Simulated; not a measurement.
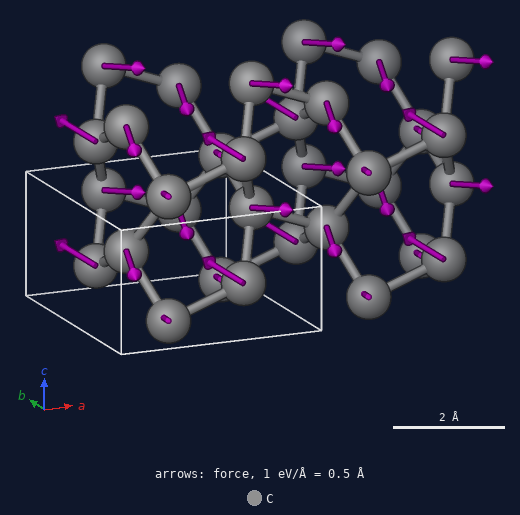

Starting geometry of crystalline C (a generated structure, set up in C222_1) (coarse preliminary run) with the computed forces as purple arrows. The picture is a ball-and-stick view of the conventional cell (2 times the calculation's cell), repeated 2 × 1 × 2 with one cell outlined, seen slightly off an axis. Lengths and directions refer to the drawn axes.

Computed with DFT PBE, scalar-relativistic, plane waves, PAW. Settings: plane-wave cutoff 420 eV; k-point mesh 6 × 6 × 8; occupations gaussian; smearing width 0.1 eV; no spin polarisation; cell and atoms relaxed; force threshold 0.04 eV/Å; at most 70 steps.

> What follows when this structure is relaxed?

It isn't relaxed: the largest force vector, on C atoms, is 2.47 eV/Å. The atoms end up moving mostly along the starting forces (cosine between the two patterns 0.96). The largest moves relative to the cell, 0.090 Å, are those of C atoms. The drawn cell changes as follows: a 3.973 → 4.391 Å (+10.5 %), b 4.302 → 4.393 Å (+2.1 %), c 2.345 → 2.452 Å (+4.6 %); the volume changes by +18.0 %. Among the contacts that change: C–C 1.516 → 1.673 Å, C–C 1.586 → 1.672 Å, C–C 1.489 → 1.524 Å. Among the angles between lasting bonds that change: C–C–C 143.1° → 133.3°, C–C–C 125.6° → 133.3°, C–C–C 103.8° → 107.1°. The space group (tolerance 0.01 Å) goes from C222_1 (No. 20) to P4_322 (No. 95). The energy falls by 1.264 eV per cell of the calculation in 6 accepted moves (9 points after the start). The largest force component goes from 2.4 to 0.00028 eV/Å. The pressure goes from 80.14 to −0.01 GPa. The line search rejected the trial step at point 3 of the run, counted from 0. The SCF was repeated twice at an unchanged geometry on a basis and grid sized afresh for the cell, which shifted the energy by 47.0 meV per cell of the calculation at most.

Run time: the PBE cell relaxation behind this (4 atoms in its input) took 21 s on one thread of Arm Neoverse V1, with a peak memory of 0.29 GiB. Launch command: `dft run input.yaml --threads 1 --pin off --max-ram 2560MiB --backend cpu --events-out ev --progress --plain --runs-dir out`. The host was shared with other jobs. The program was a development build.
